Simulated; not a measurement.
System: Ti3AlC2, space group P1 (No. 1), 12 atoms in the cell, a distorted cell.

```yaml
crystal:
  lattice:
    - [1.54492, 2.65754, -0.02534]
    - [-1.55944, 2.66592, -0.00319]
    - [-0.13509, -0.10044, 18.82293]
  atoms:
    - { symbol: Ti, position: [0.99308, 0.95772, 0.98989] }
    - { symbol: Ti, position: [0.01869, 0.99693, 0.50281] }
    - { symbol: C, position: [0.37287, 0.39311, 0.57743] }
    - { symbol: C, position: [0.67420, 0.64517, 0.06582] }
    - { symbol: C, position: [0.40275, 0.29212, 0.93734] }
    - { symbol: C, position: [0.65565, 0.64408, 0.43638] }
    - { symbol: Ti, position: [0.27304, 0.39540, 0.13545] }
    - { symbol: Ti, position: [0.64484, 0.71575, 0.62428] }
    - { symbol: Ti, position: [0.30451, 0.33900, 0.36945] }
    - { symbol: Ti, position: [0.67780, 0.68963, 0.86918] }
    - { symbol: Al, position: [0.95914, 0.99574, 0.24826] }
    - { symbol: Al, position: [0.99951, 0.98862, 0.74489] }
```

Level of theory: DFT with PBE, PAW plane waves, no spin polarisation, 7×7×1 k mesh, 420 eV cutoff, Fermi-Dirac smearing of 0.1 eV.

What Bader charges does it give?

The Bader charges are Ti from +1.29 to +1.66 e, Al from −0.76 to −0.67 e and C from −1.85 to −1.66 e. Summed over the cell, Ti gives up most (8.6 e) and C takes most (7.2 e). The charges of the Ti atoms differ by up to 0.38 e, so they sit on unlike sites.

The atoms aren't at rest in this cell (largest force 6.0 eV/Å), so the relaxed material can differ.

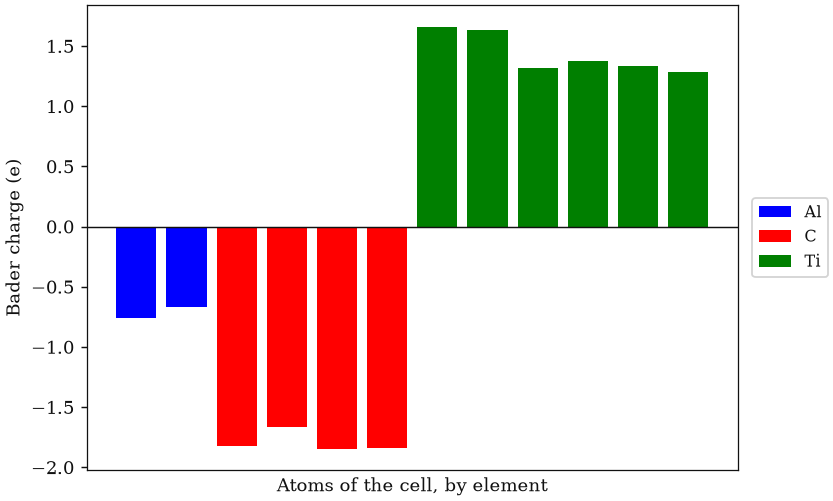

Bader charges of the atoms (positive: electrons lost).

Run time: the run behind this (12 atoms in its input) took 2.4 min on 2 threads (processor not recorded). The program was a development build.
